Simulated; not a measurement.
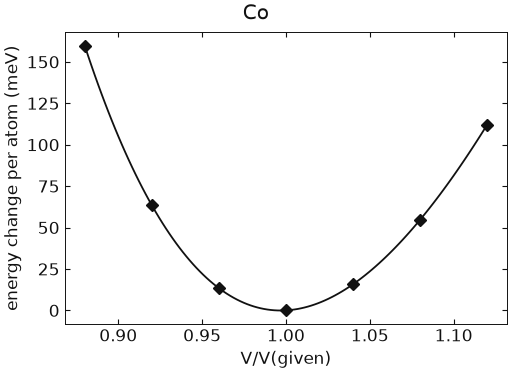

The figure shows the energy change per atom against V/V(given) for Co, space group P6/mmm (No. 191).

The given structure:
```cif
data_structure
_symmetry_space_group_name_H-M 'P 1'
_symmetry_Int_Tables_number 1
_cell_length_a 3.8166
_cell_length_b 3.8166
_cell_length_c 2.3365
_cell_angle_alpha 90.000
_cell_angle_beta 90.000
_cell_angle_gamma 120.000
_cell_volume 29.47
loop_
_atom_site_label
_atom_site_type_symbol
_atom_site_fract_x
_atom_site_fract_y
_atom_site_fract_z
_atom_site_occupancy
Co1 Co 0.00000 0.00000 0.00000 1
Co2 Co 0.33333 0.66667 0.50000 1
Co3 Co 0.66667 0.33333 0.50000 1
```

How it was computed, with an electronic-structure code: plane-wave DFT, scalar-relativistic PAW made under PBE with cores redone for the functional, no dispersion; the given relaxed cell is scaled uniformly, energy at zero smearing counts from the unscaled cell, pressure at the given Fermi-Dirac smearing is positive in compression. Level: LDA, no spin polarisation.

wave cutoff 420 eV; smearing width 0.1 eV; k mesh 11×11×15.

V(given) is 9.82 Å³/atom.

The numbers behind the figure:

| V/V(given) | energy change per atom (meV) |
| --- | --- |
| 0.88 | 160 |
| 0.92 | 64 |
| 0.96 | 13 |
| 1.00 | 0 |
| 1.04 | 16 |
| 1.08 | 55 |
| 1.12 | 112 |

Keep in mind: held non-magnetic: a magnetic state may lie lower.

Timing: 7 timed runs behind this (inputs of 3 atoms) took 2.3 to 3.8 s of wall time each (median 2.5 s), on 2 threads of Arm Neoverse V2. The hosts were shared, so the times are rough. The program was a development build.
